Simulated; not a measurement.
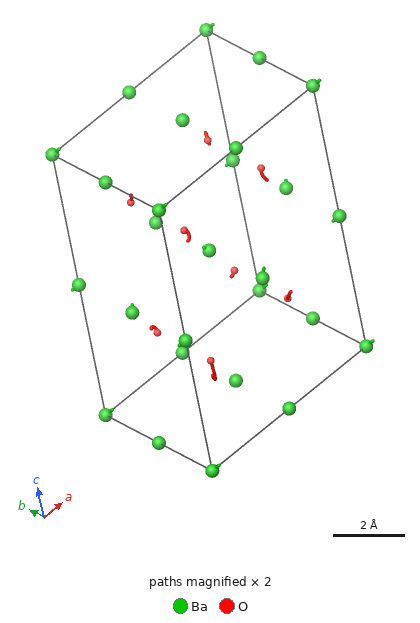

Molecular dynamics of a 16-atom cell of BaO (built on the rocksalt type), 60 fs long. Dots mark each atom's position at evenly spaced times, in the colour of its element; spheres stand at the starting positions. The excursions are magnified 2 times. Seen slightly off an axis in the reduced simulation cell.

Level of theory: DFT, PBEsol, plane waves, PAW. Run with plane-wave cutoff 420 eV; k-point mesh 2 × 2 × 2; Fermi-Dirac smearing 0.026 eV; constant energy (NVE); velocities drawn for 300 K; time step 2 fs.

Question: What do the traces tell about the motion?

Answer: Root-mean-square distances from the starting positions over the second half, with the common drift of all atoms taken out: O 0.18 Å, Ba 0.10 Å. The run lasts only 60 fs, too short to tell vibration from diffusion. Over the second half the temperature averages 133 K (spread ±22 K). The potential energy still changes at the end, so equilibrium isn't shown. The potential energy in the second half lies on average 20.2 meV per atom above the first frame.

Cost: 2.1 min on 4 threads of Arm Neoverse N1 (shared host), peak memory 1.1 GiB.
